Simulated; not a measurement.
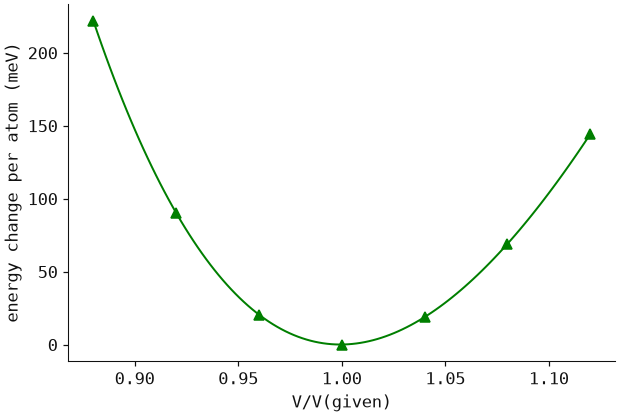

The plot gives the computed energy change per atom against V/V(given).

How it was computed, with an electronic-structure code: plane-wave DFT, scalar-relativistic PAW made under PBE with cores redone for the functional, no dispersion; the given relaxed cell is scaled uniformly, energy at zero smearing counts from the unscaled cell, pressure at the given Fermi-Dirac smearing is positive in compression. Level: LDA, no spin polarisation.

**For which of these solids was it computed?**
A. Mg, P6_3/mmc (No. 194), 21.7 Å³/atom
B. Ru, Pm-3m (No. 221), 15.0 Å³/atom
C. Yb, Pm-3m (No. 221), 30.6 Å³/atom

B, Ru: energy change per atom from 0 meV to 222 meV, V0 14.95 Å³/atom, B0 263 GPa. The others give: Yb, energy change per atom from 0.00 meV to 26.93 meV, V0 30.2 Å³/atom, B0 19.9 GPa; Mg, energy change per atom from 0.00 meV to 48.45 meV, V0 21.71 Å³/atom, B0 38.9 GPa.

Timing: 21 timed runs behind this took 0.74 to 3.9 s of wall time each (median 0.99 s), on 2 threads of Arm Neoverse V2 or Intel Xeon Platinum 8488C (Sapphire Rapids), where recorded. Some hosts were shared with other jobs. The program was a development build.
